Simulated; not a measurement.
**Geometry relaxation of Ga$_{5}$N (part 2 of 2)**

The same run, continued: Ga$_{5}$N (F-43m, 6 atoms in the cell); DFT PBE, scalar-relativistic, plane waves, PAW, no spin polarisation; cutoff 420 eV, 8×8×8 k-mesh, Gaussian smearing of 0.1 eV. The structure was made by a generator, so it may or may not be a known phase.

Geometry of the input (Å; fractional positions):
```
0.0000  4.1421  4.1421
4.1421  0.0000  4.1421
4.1421  4.1421  0.0000
Ga 0.6370  0.0889  0.6370
Ga 0.6370  0.6370  0.6370
Ga 0.0889  0.6370  0.6370
Ga 0.6370  0.6370  0.0889
Ga 0.0000  0.0000  0.0000
N  0.5000  0.5000  0.5000
```

Output, continued
```
--- Per-component energies (eV) ---
  E_band       = -443.789801
  E_kinetic    = 699.226206
  E_local      = -11643.030037  (includes V_loc(G=0)·N_el)
  E_nonlocal   = 2161.043562
  E_hartree    = 5377.009565
  E_xc         = -402.680059
  E_vxc        = -361.278711  (∫ρ·V_xc dr)
  E_paw        = -10058.640890  (= ΣΔE_a)
  E_vpaw       = -2053.769322  (= ΣTr[D̂ρ^β])
  E_aug_tail   = -0.000487  (compensation charges beyond the density's cutoff)
  E_ewald      = -5429.961844
  E_smearing   = -0.013545  (= −TS)
  E_closure    = 0.000000  (closes the sum)
  Σ components = -19297.047529   (vs F -19297.047529, Δ=0.00e0)
--- Forces (eV/Å), atoms counted from 1 ---
  atom   1  Ga    -0.00220184     0.00220184    -0.00220184
  atom   2  Ga     0.00220184     0.00220184     0.00220184
  atom   3  Ga     0.00220184    -0.00220184    -0.00220184
  atom   4  Ga    -0.00220184    -0.00220184     0.00220184
  atom   5  Ga     0.00000000    -0.00000000    -0.00000000
  atom   6  N      0.00000000    -0.00000000    -0.00000000
  max |Σ_I F_I| component: 5.41e-16 eV/Å
--- Stress (GPa, compression-positive) ---
        0.000092      -0.000000      -0.000000
       -0.000000       0.000092       0.000000
       -0.000000       0.000000       0.000092
  P = ⅓ Tr σ = 0.0001 GPa (0.001 kbar)
--- Band table (eV; the first three rows and the last of 29) ---
  k-point 0: bands = ["-11.0430", "-9.3094", "-9.3094", "-9.3094", "-9.2444", "-9.2444", "-9.1576", "-9.1576", "-9.1576", "-9.0387", "-9.0387", "-9.0387", "-9.0130", "-9.0130", "-8.9933", "-8.9933", "-8.9933", "-8.8765", "-8.8765", "-8.8697", "-8.8697", "-8.8697", "-8.8453", "-8.8453", "-8.8453", "-8.1124", "-2.8871", "-0.0819", "-0.0819", "-0.0819", "1.8561", "3.1820", "3.1820", "3.1820", "6.3576", "6.3576", "6.5599", "6.5599", "6.5599", "7.6721", "10.5466", "10.5466"]
  k-point 1: bands = ["-11.0282", "-9.3096", "-9.3014", "-9.3014", "-9.2403", "-9.2403", "-9.1581", "-9.1556", "-9.1556", "-9.0411", "-9.0411", "-9.0388", "-9.0297", "-9.0155", "-9.0155", "-8.9943", "-8.9943", "-8.8771", "-8.8771", "-8.8710", "-8.8697", "-8.8697", "-8.8539", "-8.8539", "-8.8453", "-8.0847", "-2.9006", "-0.1141", "-0.1141", "-0.0674", "1.5734", "3.2333", "3.2333", "3.5180", "6.0407", "6.0407", "6.3352", "7.0371", "7.0371", "8.2699", "10.1488", "10.6465"]
  k-point 2: bands = ["-10.9908", "-9.3111", "-9.2836", "-9.2836", "-9.2255", "-9.2255", "-9.1603", "-9.1499", "-9.1499", "-9.1127", "-9.0482", "-9.0482", "-9.0389", "-9.0218", "-9.0218", "-8.9984", "-8.9984", "-8.8873", "-8.8873", "-8.8721", "-8.8711", "-8.8711", "-8.8652", "-8.8652", "-8.8453", "-8.0239", "-2.9308", "-0.1868", "-0.1868", "-0.1098", "1.3077", "3.3207", "3.3207", "3.7865", "5.9426", "5.9426", "6.5201", "7.5729", "7.5729", "9.1744", "9.6648", "10.9024"]
  k-point 28: bands = ["-10.8921", "-9.4062", "-9.2413", "-9.2201", "-9.1892", "-9.1863", "-9.1690", "-9.1521", "-9.1382", "-9.1309", "-9.0831", "-9.0712", "-9.0591", "-9.0512", "-9.0441", "-9.0185", "-9.0008", "-8.9249", "-8.9070", "-8.9031", "-8.8772", "-8.8753", "-8.8689", "-8.8678", "-8.8658", "-7.8996", "-2.8627", "-1.0144", "-0.7140", "0.8772", "1.1855", "2.0360", "4.1017", "5.3258", "5.7224", "6.5153", "6.6366", "8.7380", "8.7991", "9.2605", "9.5345", "9.9273"]
--- Relaxed structure (3 steps of the walk, 3 accepted, 1 SCFs on fresh bases) ---
  F+E_penalty+E_count = -19297.04752929 eV   max|allowed force component| = 2.202e-3 eV/Å   (the final SCF, on the basis selected at the relaxed cell)
  cell:  # Å, volume = 141.6779 Å³
    - [5.095372032895584e-35, 4.137684091427791, 4.137684091427791]
    - [4.137684091427791, -3.210084380724222e-33, 4.137684091427791]
    - [4.137684091427791, 4.137684091427791, -2.3438711351319716e-33]
  atoms:
    - { symbol: Ga, position: [0.6370094069621753, 0.08897177911347387, 0.6370094069621755] }
    - { symbol: Ga, position: [0.6370094069621753, 0.6370094069621753, 0.6370094069621753] }
    - { symbol: Ga, position: [0.08897177911347387, 0.6370094069621753, 0.6370094069621755] }
    - { symbol: Ga, position: [0.6370094069621753, 0.6370094069621753, 0.08897177911347387] }
    - { symbol: Ga, position: [-2.1812700523113264e-21, 1.635952539233697e-21, 2.181270052310881e-21] }
    - { symbol: N, position: [0.5, 0.5, 0.5] }
```

Trajectory as extended XYZ (Å, eV, eV/Å), 4 frames, from step=1 to step=4
```
6
Lattice="0.0000 4.1421 4.1421 4.1421 0.0000 4.1421 4.1421 4.1421 0.0000" Properties=species:S:1:pos:R:3:forces:R:3 step=1 energy=-19297.04735 pressure_GPa=-0.14
Ga    3.0070    5.2772    3.0070    0.0061  -0.0061   0.0061
Ga    5.2772    5.2772    5.2772   -0.0061  -0.0061  -0.0061
Ga    5.2772    3.0070    3.0070   -0.0061   0.0061   0.0061
Ga    3.0070    3.0070    5.2772    0.0061   0.0061  -0.0061
Ga    0.0000    0.0000    0.0000    0.0000   0.0000   0.0000
N     4.1421    4.1421    4.1421    0.0000   0.0000   0.0000
6
Lattice="0.0000 4.1397 4.1397 4.1397 0.0000 4.1397 4.1397 4.1397 0.0000" Properties=species:S:1:pos:R:3:forces:R:3 step=2 energy=-19297.04766 pressure_GPa=-0.06
Ga    3.0051    5.2742    3.0051    0.0050  -0.0050   0.0050
Ga    5.2742    5.2742    5.2742   -0.0050  -0.0050  -0.0050
Ga    5.2742    3.0051    3.0051   -0.0050   0.0050   0.0050
Ga    3.0051    3.0051    5.2742    0.0050   0.0050  -0.0050
Ga    0.0000    0.0000    0.0000    0.0000   0.0000   0.0000
N     4.1397    4.1397    4.1397    0.0000   0.0000   0.0000
6
Lattice="0.0000 4.1377 4.1377 4.1377 0.0000 4.1377 4.1377 4.1377 0.0000" Properties=species:S:1:pos:R:3:forces:R:3 step=3 energy=-19297.04783 pressure_GPa=0.00
Ga    3.0039    5.2715    3.0039   -0.0022   0.0022  -0.0022
Ga    5.2715    5.2715    5.2715    0.0022   0.0022   0.0022
Ga    5.2715    3.0039    3.0039    0.0022  -0.0022  -0.0022
Ga    3.0039    3.0039    5.2715   -0.0022  -0.0022   0.0022
Ga    0.0000    0.0000    0.0000    0.0000   0.0000   0.0000
N     4.1377    4.1377    4.1377    0.0000   0.0000   0.0000
6
Lattice="0.0000 4.1377 4.1377 4.1377 0.0000 4.1377 4.1377 4.1377 0.0000" Properties=species:S:1:pos:R:3:forces:R:3 step=4 energy=-19297.04753 pressure_GPa=0.00
Ga    3.0039    5.2715    3.0039   -0.0022   0.0022  -0.0022
Ga    5.2715    5.2715    5.2715    0.0022   0.0022   0.0022
Ga    5.2715    3.0039    3.0039    0.0022  -0.0022  -0.0022
Ga    3.0039    3.0039    5.2715   -0.0022  -0.0022   0.0022
Ga    0.0000    0.0000    0.0000    0.0000   0.0000   0.0000
N     4.1377    4.1377    4.1377    0.0000   0.0000   0.0000
```

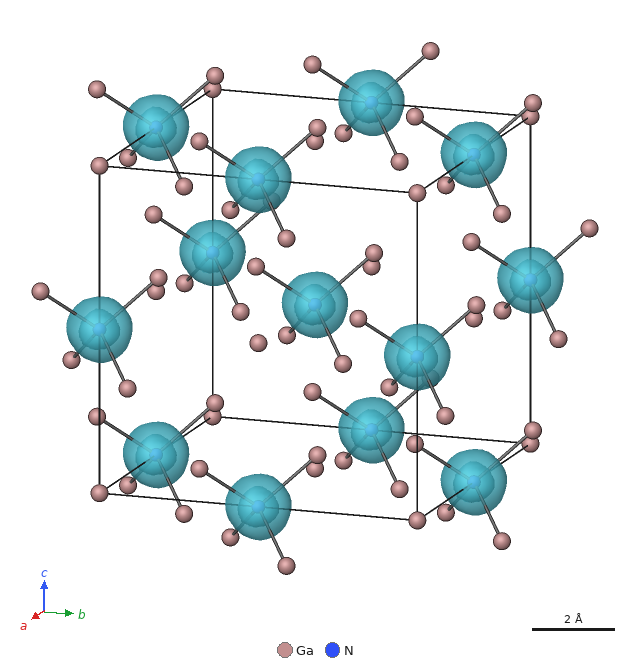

**Figure 1.** Isosurface of the electron localisation function at 0.75 (cyan), seen slightly off an axis. Only the valence region is drawn (cores and ρ < 0.01 e/Å³ removed). Sticks mark near contacts. The outline is the cell set on symmetry axes. Along the contacts the grid gives the following. Ga–N (1.96 Å): the ELF is about 0.45 at the midpoint. The plotted fields are those of the smooth pseudo-waves, so they aren't physical inside the PAW spheres.

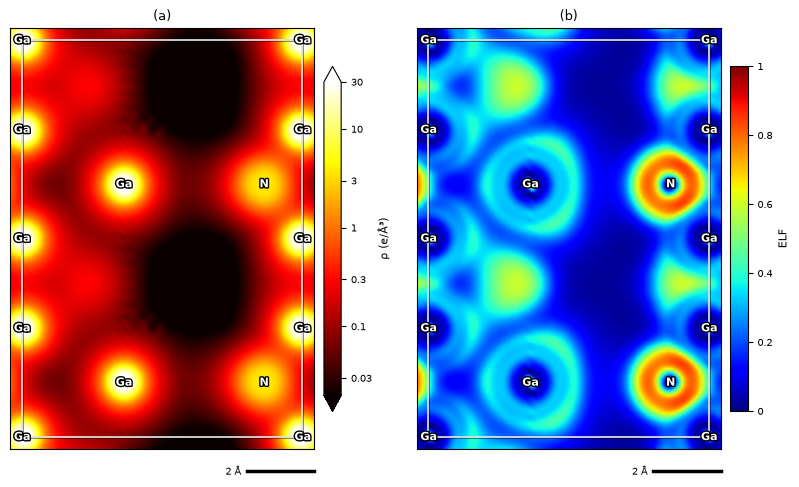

**Figure 2.** (a) valence electron density; (b) ELF on the (011) plane of the conventional cell. The section cuts through Ga and N sites. Ga–N (1.96 Å): ρ at the midpoint is about 0.71 e/Å³; the ELF is about 0.45 at the midpoint. Away from the nuclei the density in this plane falls to 0.006 e/Å³ at its lowest.

Results in brief

```tsv
quantity	value
outcome	converged
space group (tolerance 0.01 Å)	F-43m (216)
electrons treated	70
free energy	−19297.0475 eV
Fermi energy	6.057 eV
gap on the k-point mesh	none (metallic)
pressure	0.00 GPa
final volume	141.68 Å³
largest force (length of the vector) at the end	0.004 eV/Å
final cell	a = 5.852 Å, b = 5.852 Å, c = 5.852 Å, α = 60.00°, β = 60.00°, γ = 60.00°
wall time	2.2 min
peak memory	0.46 GiB
```

Hardware: one thread of Intel Xeon at 2.5 GHz (Skylake/Cascade Lake). The host was shared, and the program was a development build.
